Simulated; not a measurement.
System: Pt, space group Fd-3m (No. 227).

Structure:
```
CELL_PARAMETERS angstrom
0.00000 2.84652 2.84652
2.84652 0.00000 2.84652
2.84652 2.84652 0.00000
ATOMIC_POSITIONS crystal
Pt 0.12500 0.12500 0.12500
Pt 0.87500 0.87500 0.87500
```

Input of one of the runs behind the figure:
```
crystal:
  lattice:
    - [0.0, 2.8080458368, 2.8080458368]
    - [2.8080458368, 0.0, 2.8080458368]
    - [2.8080458368, 2.8080458368, 0.0]
  atoms:
    - { symbol: Pt, position: [0.125, 0.125, 0.125] }
    - { symbol: Pt, position: [0.875, 0.875, 0.875] }
hamiltonian:
  xc: pbesol
  pseudopotentials:
    kind: paw
    paw:
      Pt: "pseudopotentials/Pt.paw"
basis:
  ecutwfc: 420
  fft_grid_basis: typed
kpoints:
  mp_grid: { grid: [11, 11, 11], shift: [0, 0, 0] }
magnetization:
  spin_polarized: false
scf:
  occupations: { method: fermi_dirac, width: 0.1 }
  lower_state_search: "off"
output:
  stress: true
  write_density: true
  write_potential: true
  elf: true
  volumetric_format: npy
```

How it was computed, with an electronic-structure code: plane-wave DFT, scalar-relativistic PAW made under PBE with cores redone for the functional, no dispersion; the given relaxed cell is scaled uniformly, energy at zero smearing counts from the unscaled cell, pressure at the given Fermi-Dirac smearing is positive in compression. Level: PBEsol, no spin polarisation.

- wave cutoff: 420 eV
- smearing width: 0.1 eV
- k mesh: 11×11×11

V(given) is 23.06 Å³/atom.

Describe the result: the energy change per atom and pressure against V/V(given). The V/V(given) takes the values 0.88, 0.92, 0.96, 1.00, 1.04, 1.08, 1.12.

A third-order Birch–Murnaghan fit gives V0 = 23.00 Å³/atom, B0 = 136 GPa and B′ = 5.4. The energy change per atom is 175 meV at V/V(given) 0.88 and 115 meV at 1.12; the lowest computed point is at V/V(given) 1.00 (0 meV). The pressure falls from 24.07 GPa at V/V(given) 0.88 to −11.21 GPa at 1.12, and changes sign near 1.00.

| V/V(given) | energy change per atom (meV) | pressure (GPa) |
| --- | --- | --- |
| 0.88 | 175 | 24.07 |
| 0.92 | 69 | 13.95 |
| 0.96 | 15 | 6.08 |
| 1.00 | 0 | −0.04 |
| 1.04 | 16 | −4.77 |
| 1.08 | 57 | −8.42 |
| 1.12 | 115 | −11.21 |

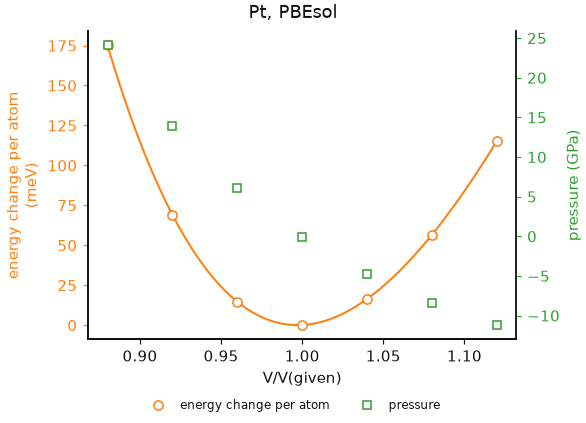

Run times: 7 timed runs behind this (PBEsol equation of state; inputs of 2 atoms) needed 1.1 to 1.9 s of wall time each (median 1.6 s), on 2 threads (processor not recorded). The program was a development build.
